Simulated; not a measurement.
## Electronic structure of BAs in real space

Input file:

```
crystal:
  lattice:
    - [2.12754933, 0.0, 0.0]
    - [0.0, 3.17406294, 0.0]
    - [0.0, 0.0, 4.95098018]
  atoms:
    - { symbol: B, position: [0.0, 0.5, 0.0] }
    - { symbol: As, position: [0.5, 0.5, 0.5] }
hamiltonian:
  xc: revpbe
  pseudopotentials: { kind: paw }
kpoints:
  mp_grid: { grid: [12, 8, 6] }
  band_path:
    path:
      - [[0.0, 0.0, 0.0], [0.5, 0.0, 0.0], [0.5, 0.5, 0.0], [0.0, 0.5, 0.0], [0.0, 0.0, 0.0], [0.0, 0.0, 0.5], [0.5, 0.0, 0.5], [0.5, 0.5, 0.5], [0.0, 0.5, 0.5], [0.0, 0.0, 0.5]]
      - [[0.0, 0.5, 0.0], [0.0, 0.5, 0.5]]
      - [[0.5, 0.0, 0.5], [0.5, 0.0, 0.0]]
      - [[0.5, 0.5, 0.0], [0.5, 0.5, 0.5]]
    npoints: 14
scf:
  occupations: { method: fermi_dirac, width: 0.05 }
  n_extra_bands: 6
output:
  forces: true
  stress: true
  eigenvalues: true
  fatbands: false
  write_density: true
  write_potential: true
  elf: true
  volumetric_format: npy
```

Run with:

```sh
dft run input.yaml --threads 2 --pin off --max-ram 5632MiB --backend cpu --events-out ev --progress --plain --runs-dir out
```

Below, planes, directions and counts refer to the conventional cell (a = 2.13 Å, b = 3.17 Å, c = 4.95 Å, α = 90.00°, β = 90.00°, γ = 90.00°).

Space group Pmmm; a generated structure, not necessarily the stable one; computed pressure about 7 GPa in this cell.

The calculation used Kohn-Sham DFT of a periodic cell, revPBE, built-in PAW.

In a PAW calculation such maps are meaningful between the atoms, not at the nuclei.

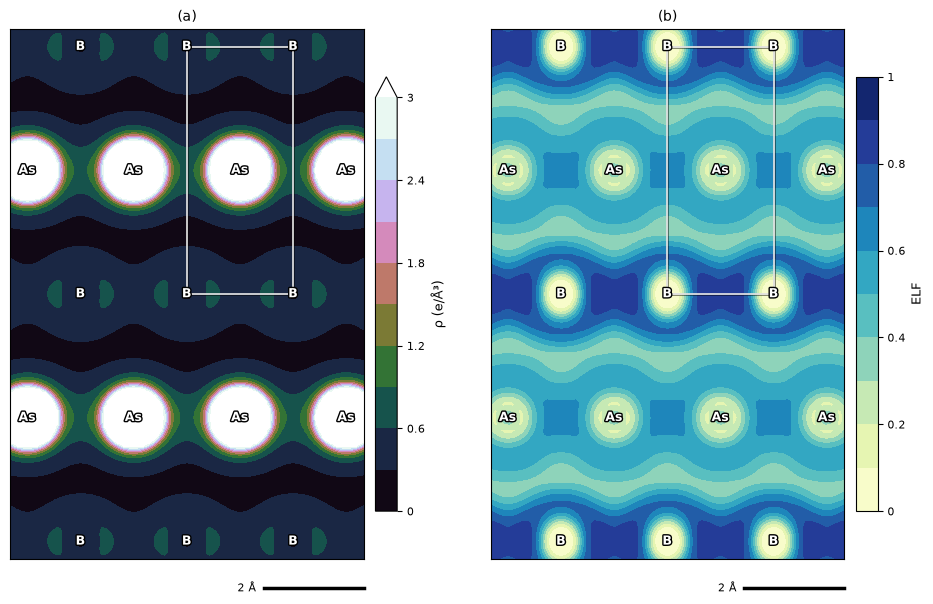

Figure 1. (a) valence electron density; (b) ELF on the (010) plane of the conventional cell.

Read the bonding off the picture.

The plane passes through B and As nuclei.
B–B (2.13 Å): the density is about 0.46 e/Å³ at the midpoint; the ELF peaks at about 0.85 between the atoms.
As–As (2.13 Å): ρ is about 0.84 e/Å³ halfway; the ELF peaks at about 0.65 between the atoms.
Between the atoms the lowest density in this plane is 0.22 e/Å³.

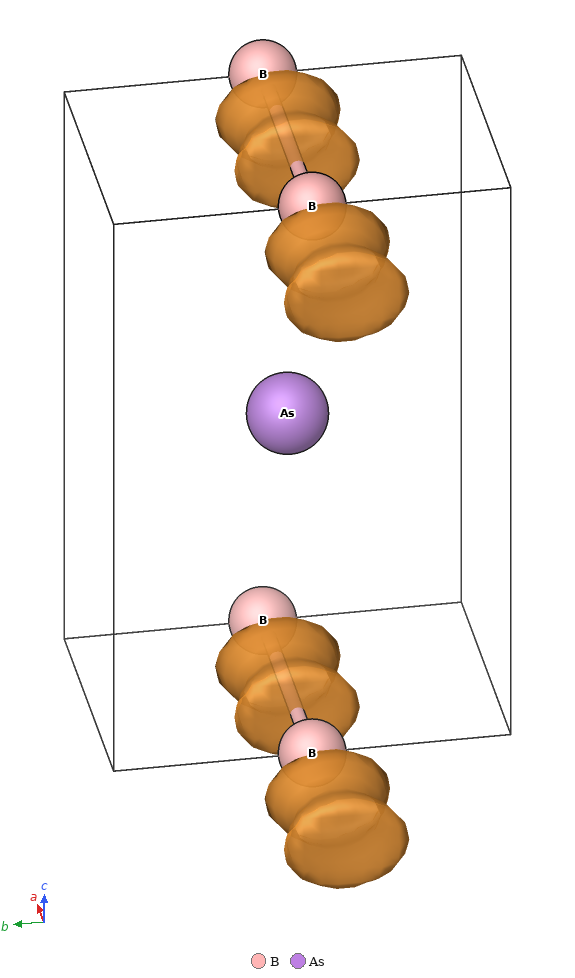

Figure 2. Isosurface of the ELF at 0.8 (orange), seen at an oblique angle. Core shells and regions of very low density are left out. Sticks mark near contacts.

Where are the electrons localised?

The ELF exceeds this value in one region between bonded B–B atoms, counted in one cell of 2 atoms. Regions shared between cells count once.

Does the calculation make it a metal, or give it a gap?

It has no gap at the Fermi level in this calculation.

Timing: the revPBE band structure behind this (2 atoms in its input) took 3.6 s of wall time on 2 threads of Arm Neoverse V1, with a peak memory of 0.37 GiB. The host was shared with other jobs. The program was a development build.
